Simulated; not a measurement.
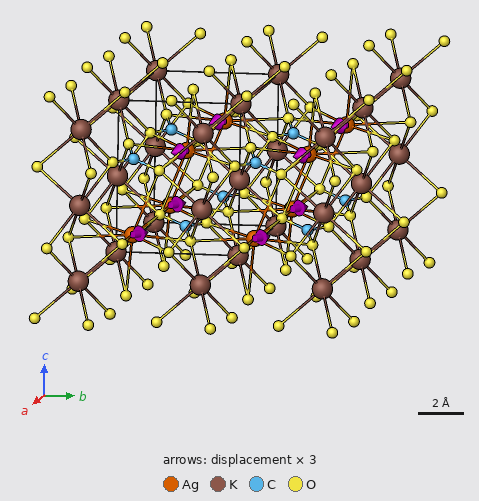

A relaxation of a crystal of KAgCO₃ (a generated structure, set up in C2/c). The starting structure is drawn; purple arrows show the displacements, magnified 3 times.

The picture is a ball-and-stick view of the cell of the calculation, repeated 2 × 2 × 1 with one cell outlined, seen slightly off an axis.

Method: DFT, PBE, plane-wave PAW, default files, scalar-relativistic.

Input file:
```yaml
crystal:
  lattice:
    - [2.8375, -4.96, 0.0]
    - [2.8375, 4.96, 0.0]
    - [-0.8309590496, 0.0, 6.9686319359]
  atoms:
    - { symbol: Ag, position: [0.665368899, 0.334631101, 0.25] }
    - { symbol: Ag, position: [0.334631101, 0.665368899, 0.75] }
    - { symbol: K, position: [0.0, 0.0, 0.5] }
    - { symbol: K, position: [0.0, 0.0, 0.0] }
    - { symbol: C, position: [0.667095312, 0.332904688, 0.75] }
    - { symbol: C, position: [0.332904688, 0.667095312, 0.25] }
    - { symbol: O, position: [0.7980938948, 0.2019061052, 0.75] }
    - { symbol: O, position: [0.2019061052, 0.7980938948, 0.25] }
    - { symbol: O, position: [0.7847654701, 0.5812538012, 0.7026970329] }
    - { symbol: O, position: [0.4187461988, 0.2152345299, 0.7973029671] }
    - { symbol: O, position: [0.2152345299, 0.4187461988, 0.2973029671] }
    - { symbol: O, position: [0.5812538012, 0.7847654701, 0.2026970329] }
kpoints:
  mp_grid: { grid: [5, 5, 3] }
scf:
  occupations: { method: fermi_dirac, width: 0.02 }
hamiltonian:
  xc: pbe
  pseudopotentials: { kind: paw }
output:
  forces: true
  stress: true
  populations: true
  efg:
    quadrupole_moments_barn: { K: 0.0603, O: -0.02558 }
    contact_densities: true
  write_density: true
  write_potential: true
  elf: true
  volumetric_format: npy
relax:
  f_tol: 0.02
  max_steps: 60
```

Run as
```bash
dft run input.yaml --threads 1 --pin off --max-ram 3072MiB --backend cpu --events-out ev --progress --plain --runs-dir out
```

**What happened in the run?**

The largest moves, 0.34 Å, are those of Ag1 and Ag2. Ag1 goes along [−1 1 0]. Largest moves by element: Ag 0.34 Å, O 0.06 Å, C 0.04 Å. K stays in place. The lattice vectors keep their values. Among the contacts that change: Ag1–O11 2.880 → 2.516 Å, Ag1–O11 (another image) 2.923 → 3.246 Å, Ag1–K3 3.556 → 3.414 Å, Ag1–O8 2.861 → 2.934 Å. The space group stays C2/c (No. 15). After 5 accepted moves (7 points after the start) the energy has fallen by 8.5 meV per atom. Largest force component: 0.1 eV/Å at the start, 0.014 eV/Å at the end. The line search rejected the trial step at point 3 of the run, counted from 0. 1 step only repeated the SCF at the same geometry. Cost: 2.2 min on 1 thread of Arm Neoverse V1 (shared host), peak memory 0.59 GiB.
